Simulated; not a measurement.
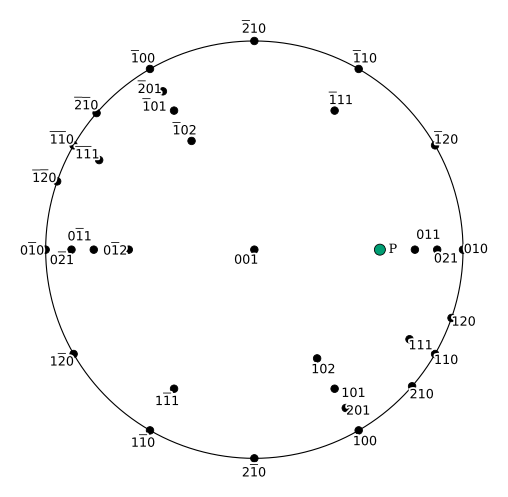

Stereographic projection of plane normals (upper hemisphere) centred on (0 0 1). Crystal: Eu, coordinates from a relaxation at fixed volume with DFT PBE, spin-orbit coupling, plane waves, PAW; the starting structure was generated, so it need not be a known form of this composition. All values are computed from the atomic coordinates in the standard setting (tolerance 0.002 Å).

a = 3.884 Å, b = 3.884 Å, c = 12.689 Å, α = 90.00°, β = 90.00°, γ = 120.00°.

Index the pole marked P.

P is (0 1 2), in four indices (0 1 −1 2), 62.1° from the centre.

What is the angle between the normals of (0 −1 1) and (−2 0 1), and what are their d_hkl = 1/|g|?

59.2°; d = 3.252 Å and 1.667 Å.

Cost: the PBE fixed-volume relaxation with spin-orbit coupling behind this (4 atoms in its input) took 3.1 min on 4 threads of AMD EPYC 9R45 (Zen 5). The host was shared, so the time is rough. The program was a development build.
